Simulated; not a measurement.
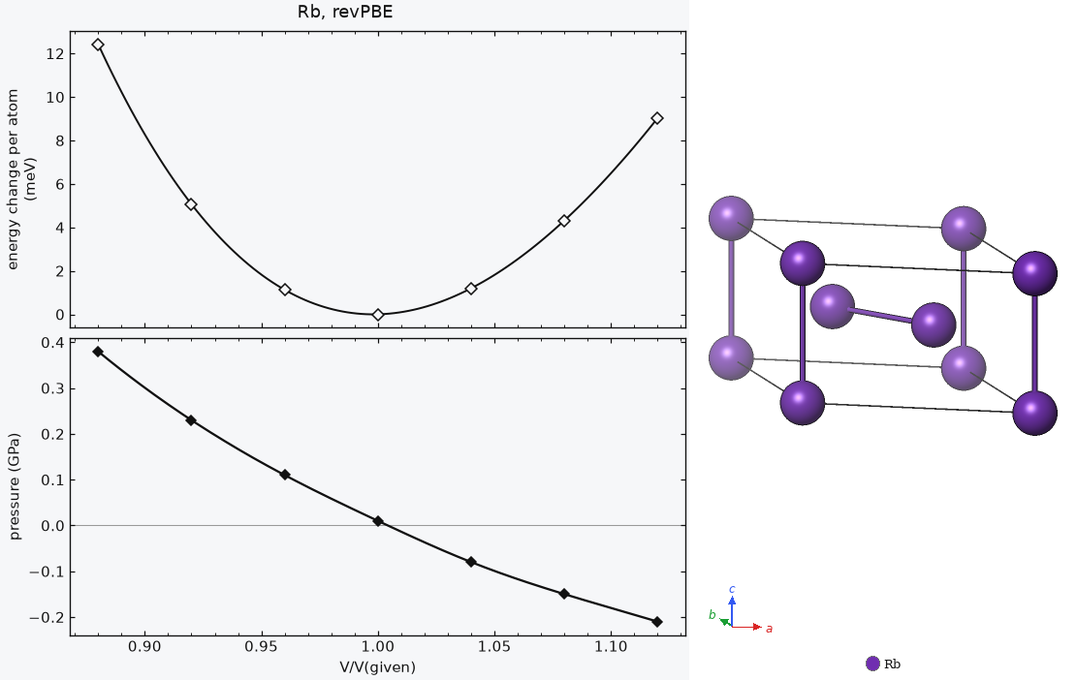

The plot gives the computed energy change per atom and pressure against V/V(given) for Rb, space group P6/mmm (No. 191). The conventional cell is drawn beside the plot.

Cell as given: a = 8.333 Å, b = 8.333 Å, c = 4.985 Å, α = 90.00°, β = 90.00°, γ = 120.00°; 3 atoms.

Method: plane-wave DFT, scalar-relativistic PAW made under PBE with cores redone for the functional, no dispersion; the given relaxed cell is scaled uniformly, energy at zero smearing counts from the unscaled cell, pressure at the given Fermi-Dirac smearing is positive in compression. Level: revPBE, no spin polarisation.

wave cutoff 420 eV; smearing width 0.1 eV; k mesh 5×5×7.

V(given) is 99.91 Å³/atom; the printed pressures vanish at a volume slightly off the minimum of the energy fit, as a finite basis (Pulay stress) and smearing make them.

Give the fitted equation-of-state parameters.

A third-order Birch–Murnaghan fit gives V0 = 99.72 Å³/atom, B0 = 2.34 GPa and B′ = 3.8.

How does the pressure vary with V/V(given)?

It falls from 0.38 GPa at V/V(given) 0.88 to −0.21 GPa at 1.12, and changes sign near 1.00.

Run times: 7 timed runs behind this (revPBE equation of state; inputs of 3 atoms) took 1.1 to 1.9 s of wall time each (median 1.4 s), on 2 threads of Intel Xeon 6975P-C (Granite Rapids). The hosts were shared, so the times are rough. The program was a development build.
